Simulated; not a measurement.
```yaml
crystal:
  lattice:
    - [3.56136, 0.00000, 0.00000]
    - [-1.78068, 3.08423, 0.00000]
    - [0.00000, 0.00000, 31.53418]
  atoms:
    - { symbol: Mo, position: [0.33333, 0.66667, 0.28540] }
    - { symbol: Te, position: [0.66667, 0.33333, 0.34214] }
    - { symbol: Te, position: [0.66667, 0.33333, 0.22867] }
```

Started from the 2H monolayer prototype, which need not be the ambient phase; computed without spin polarisation.

The calculation used DFT, r2SCAN, plane waves, PAW.

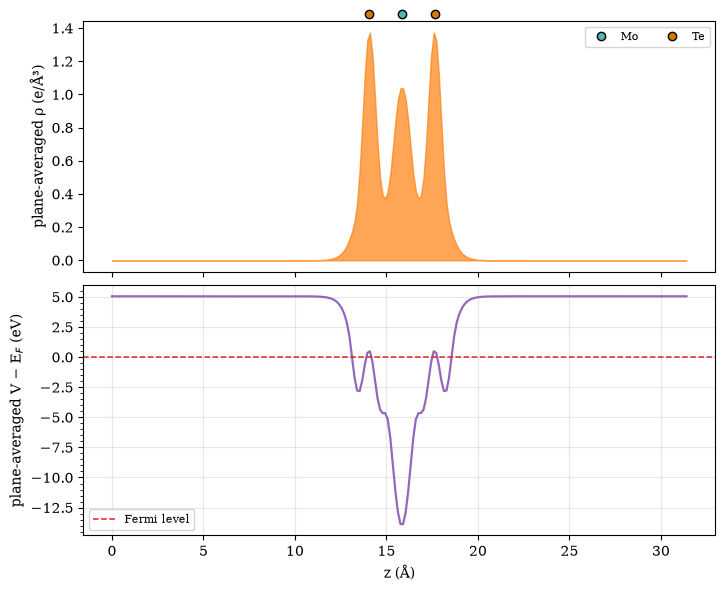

Te₂Mo (slab). Plane average of the electrostatic potential energy of an electron and of the valence electron density across the slab. Circles mark the heights of the atoms.

Core electrons are frozen (PAW), and the valence fields are smoothed inside the atomic spheres.

### How far above the Fermi level of the calculation is the vacuum level?

5.1 eV. The slab has a gap, so where the Fermi level lies in it, or at its edge, is a convention, and this isn't a work function in the metallic sense.

### How thick is the slab, and how wide the vacuum?

The outermost nuclei are 3.6 Å apart, in 3 atomic planes; the rest of the cell's height, 28.0 Å, is vacuum.

The r2SCAN single point behind this (3 atoms in its input) took 19 s on 2 threads of AMD EPYC 7R13 (Zen 3), with a peak memory of 1.3 GiB. The command was `dft run input.yaml --threads 2 --pin off --max-ram 18432MiB --backend cpu --events-out ev --progress --plain --runs-dir out`. The host was shared, so the time is rough. The program was a development build.
